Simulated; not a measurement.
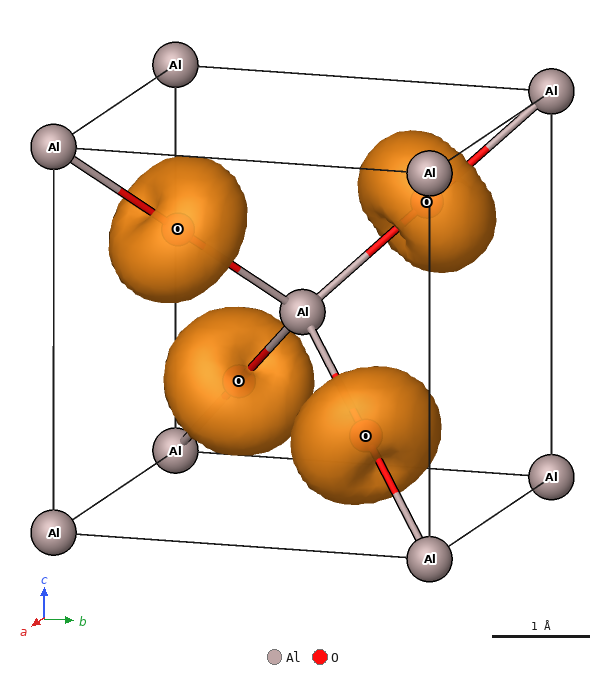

Figure 1: AlO₂. Isosurface of the spin density at +0.08 e/Å³ (orange), seen slightly off an axis. Sticks mark near contacts.

Space group Pn-3m; a structure generated by program, which may or may not match a known phase; spin-polarised.

All numbers below come from DFT PBE, scalar-relativistic, plane waves, PAW.

The density is the valence pseudo-density of a PAW calculation; it isn't the true density close to the nuclei.

> Where is the spin, and how is it ordered?

The largest spin moments sit on O: +0.4 μB (×4) in one cell of 6 atoms: parallel main moments (a ferromagnetic arrangement) in this solution. The cell of the calculation (6 atoms) carries 2.0 μB of net spin moment.

The PBE cell relaxation behind this (6 atoms in its input) took 22 s on one thread of Intel Xeon 6975P-C (Granite Rapids), with a peak memory of 0.47 GiB. The host was shared, so the time is rough. The program was a development build.
